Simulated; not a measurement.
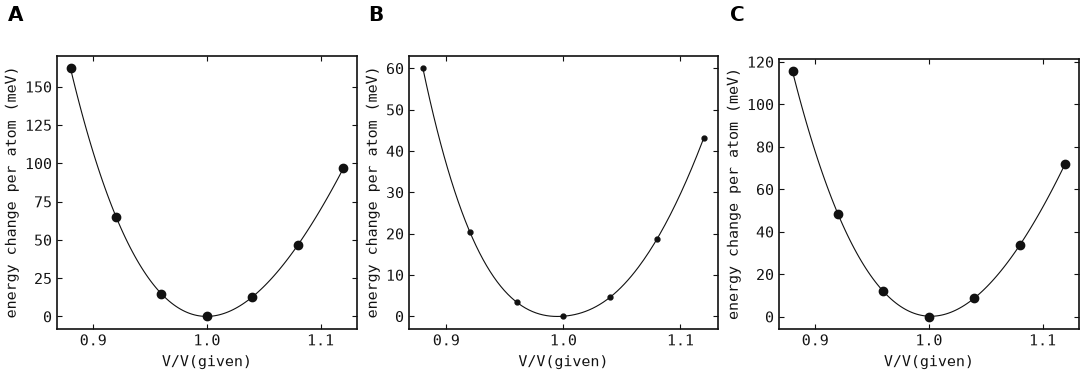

Each panel shows the energy change per atom against V/V(given) for one of these solids: Fe, P6/mmm (No. 191), 12.3 Å³/atom; Mn, Fm-3m (No. 225), 15.5 Å³/atom; Pd, P6_3/mmc (No. 194), 15.0 Å³/atom.

Method: plane-wave DFT, scalar-relativistic PAW made under PBE with cores redone for the functional, no dispersion; the given relaxed cell is scaled uniformly, energy at zero smearing counts from the unscaled cell, pressure at the given Fermi-Dirac smearing is positive in compression. Level: r2SCAN, spin-polarised. The state reached is ferromagnetic.

Match the panels to the solids.

Answer. A is Pd (energy change per atom from 0 meV to 162 meV, V0 14.99 Å³/atom, B0 183 GPa); B is Mn (energy change per atom from 0.00 meV to 59.97 meV); C is Fe (energy change per atom from 0 meV to 115 meV, V0 12.29 Å³/atom, B0 163 GPa).

For Fe, limits of the calculation: search for a lower magnetic state is off.

For Mn, limits of the calculation: search for a lower magnetic state is off.

For Pd, limits of the calculation: search for a lower magnetic state is off.

Timing: 21 timed runs behind this (r2SCAN equation of state) took 13 s to 2.5 min of wall time each (median 71 s), on one thread of Intel Xeon Platinum 8259CL (Skylake/Cascade Lake). The hosts were shared with other jobs. The program was a development build.
